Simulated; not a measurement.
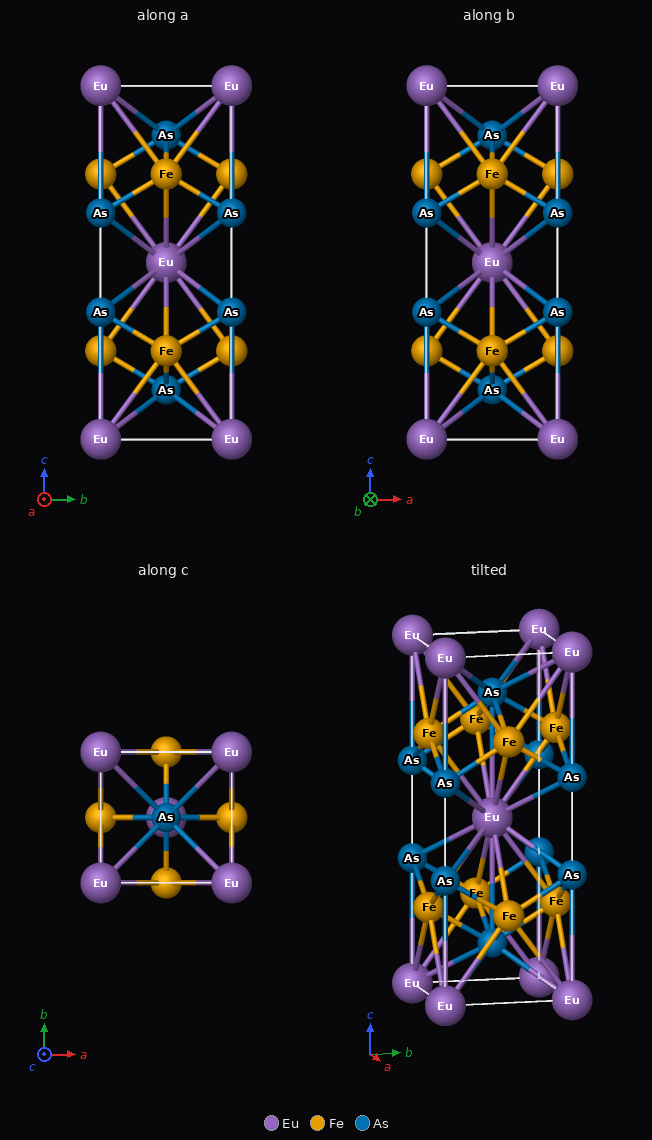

An orthographic ball-and-stick view of the structure, along the a axis, along the b axis, along the c axis and slightly off an axis. The wireframe shows the conventional unit cell.

Lattice parameters: a = 3.9988 Å, b = 3.9988 Å, c = 10.7991 Å, α = 90.000°, β = 90.000°, γ = 90.000°.

Turn the picture into a CIF with its space group and independent sites, with free fractional coordinates to two decimals.

```cif
data_structure
_symmetry_space_group_name_H-M 'I 4/m m m'
_symmetry_Int_Tables_number 139
_cell_length_a 3.9988
_cell_length_b 3.9988
_cell_length_c 10.7991
_cell_angle_alpha 90.000
_cell_angle_beta 90.000
_cell_angle_gamma 90.000
_cell_volume 172.68
loop_
_atom_site_label
_atom_site_type_symbol
_atom_site_symmetry_multiplicity
_atom_site_Wyckoff_symbol
_atom_site_fract_x
_atom_site_fract_y
_atom_site_fract_z
_atom_site_occupancy
Eu1 Eu 2 a 0.00 0.00 0.00 1
Fe1 Fe 4 d 0.00 0.50 0.25 1
As1 As 4 e 0.00 0.00 0.36 1
```

Provenance: a structure type known for this compound. The cell was then strained or its atoms displaced on purpose. It was set up as input for a calculation with the program.

Time and hardware: the PBE fixed-volume relaxation with spin-orbit coupling behind this (5 atoms in its input) was stopped at its time limit after 4.1 min of wall time on 4 threads of Arm Neoverse V2, with a peak memory of 2.1 GiB. The host was shared, and the program was a development build.
